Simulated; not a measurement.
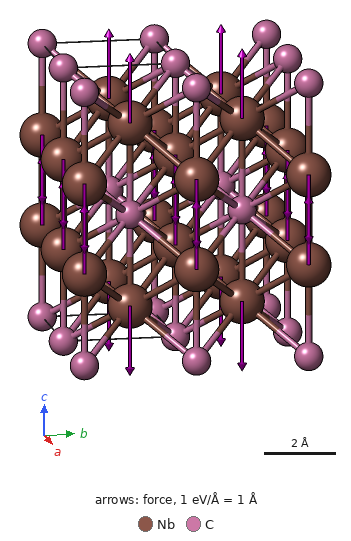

Starting geometry of solid Nb2C (built on the MoSi2 (C11b)_139 type) (coarse preliminary run) with the computed forces as purple arrows. The picture is a ball-and-stick view of the conventional cell (2 times the calculation's cell), repeated 2 × 2 × 1 with one cell outlined, seen slightly off an axis. Lengths and directions refer to the drawn axes.

Case: MoSi2 (C11b) type (I4/mmm, No. 139).

These are results of an electronic-structure code, DFT PBE, scalar-relativistic, plane waves, PAW, not measurements. Settings: plane-wave cutoff 420 eV; k-point mesh 8 × 8 × 8; occupations gaussian; smearing width 0.1 eV; no spin polarisation; cell and atoms relaxed; force threshold 0.04 eV/Å; at most 70 steps.

**Is this structure relaxed? If not, where do the atoms go?**

It isn't relaxed: the largest force vector, on Nb atoms, is 2.05 eV/Å. The atoms end up moving mostly along the starting forces (cosine between the two patterns 1.00). The largest moves relative to the cell, 0.38 Å, are those of Nb atoms. C stays in place. The volume changes by −3.0 %, with a = b 3.249 → 2.813 Å (−13.4 %), c 7.970 → 10.317 Å (+29.5 %). Some distances before and after: C–Nb 2.670 → 3.839 Å, Nb–Nb 2.667 → 3.210 Å, Nb–Nb 3.249 → 2.813 Å, C–Nb 2.647 → 2.387 Å. Near contacts open: C–Nb (2.67 → 3.84 Å). Bond angles that change, for instance: C–Nb–C 120.4° → 112.9°, Nb–Nb–C 60.2° → 56.4°, C–Nb–C 75.7° → 72.2°. The space group stays I4/mmm (No. 139). Over 10 accepted moves (12 points after the start) the energy falls by 598 meV per atom. Largest force component: 2.1 eV/Å at the start, 0.0097 eV/Å at the end. The pressure goes from −1.08 to 0.10 GPa. At 2 points the geometry stayed and the basis and grid were re-selected for the new cell (energy shift of 23.0 meV per atom at most each time). The run took 49 s on 1 thread of Intel(R) Xeon(R) Processor @ 2.70GHz (shared host), peak memory 0.37 GiB.
